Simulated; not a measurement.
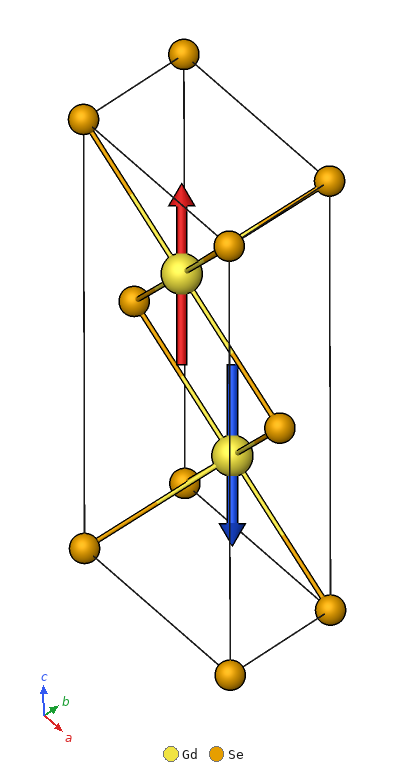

An orthographic ball-and-stick view of the structure, slightly off an axis. The cell (the run's own, in a reduced setting) is outlined; an atom on or near a face, edge or corner is repeated at each equivalent position. Arrows are the site magnetic moments above 0.25 μB (those induced on non-metal atoms are left out); longer means larger, and red and blue are up and down (without spin-orbit coupling the axis itself is arbitrary).

This is the state reached for GdSe. Calculation details: DFT PBE, scalar-relativistic, plane waves, PAW; plane-wave cutoff 420 eV, k-points about 0.19 Å⁻¹ apart, Gaussian smearing of 0.05 eV, collinear spins.

Q: What do the arrows say about the order?

A: Antiferromagnetic (within this cell). Site moments: 1 Gd +6.8 μB and 1 Gd −6.8 μB. The net spin moment of the whole cell is 0.0 μB.

It goes back to a structure type known for this compound. The cell was then strained or its atoms displaced on purpose. It went into a calculation with the program.

A run of the PBE single point behind this (4 atoms in its input) took 29 s on 2 threads of Intel Xeon 6975P-C (Granite Rapids), with a peak memory of 1.1 GiB. The host was shared with other jobs. The program was a development build.
